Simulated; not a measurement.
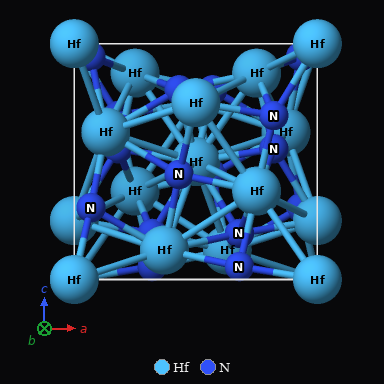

This ball-and-stick model is shown along the b axis. One conventional unit cell is framed, with atoms on its boundary repeated.

Lattice parameters: a = 6.701 Å, b = 6.701 Å, c = 6.500 Å, α = 90.00°, β = 90.00°, γ = 90.00°.

Bonds shown: Hf–Hf up to 3.22 Å, Hf–N up to 2.74 Å (cut-off distances).

The composition is Hf3N4.

> To which lattice type does it belong?

Body-centred tetragonal.

> How many neighbours does Hf have, and of what kind?

Each Hf has eight Hf and eight N (about 3.1 Å to Hf, 2.2 to 2.4 Å to N). Not all metal-metal contacts are counted.

> Does the bonding give isolated units, chains, sheets or a framework?

The bonds build a three-dimensional framework.

It goes back to a structure as deposited in the Crystallography Open Database. The cell was then strained or its atoms displaced on purpose. The atoms were relaxed in a fixed cell with DFT, PBE, plane-wave PAW, scalar-relativistic, frozen cores.

At this level of theory the cell isn't at rest (compressed, at 12 GPa), so its distances can differ from those at equilibrium, the more so the softer the solid.

Timing: the run behind this (14 atoms in its input) took 37 s of wall time on 4 threads of AMD EPYC 9R14 (Zen 4), with a peak memory of 1.1 GiB. Launch command: `dft run input.yaml --threads 4 --pin off --max-ram 8192MiB --backend cpu --events-out ev --progress --plain --runs-dir out`. The host was shared, so the time is rough. The program was a development build.
